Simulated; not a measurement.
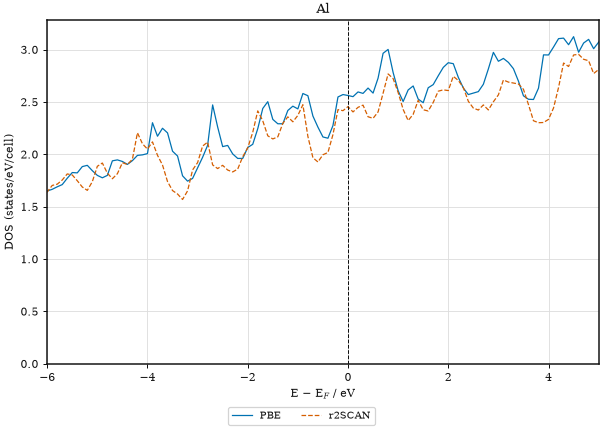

Total densities of states of Al, space group P-6m2, 6 atoms in the cell, by two methods on the same cell. Each is counted from its own Fermi level.

Q: What changes from one method to the other?

A: PBE gives a metal with about 2.6 states per eV and cell at the Fermi level and r2SCAN gives a metal with about 2.4 states per eV and cell at the Fermi level.

Settings. PBE: DFT PBE, scalar-relativistic, plane waves, PAW, no spin polarisation, 18×18×4 k mesh, 420 eV cutoff, Gaussian smearing of 0.1 eV. r2SCAN: DFT r2SCAN, scalar-relativistic, plane waves, PAW, no spin polarisation, 18×18×4 k mesh, 500 eV cutoff, Gaussian smearing of 0.1 eV.

The structure is an invented one, so it need not be a known or stable phase.

Wall time of the runs with 6 atoms in the input: PBE single point, 88 s; r2SCAN single point, 2.5 min. They ran on one thread of Arm Neoverse V1. This isn't a like-for-like benchmark. The hosts were shared, so the times are rough. The program was a development build.
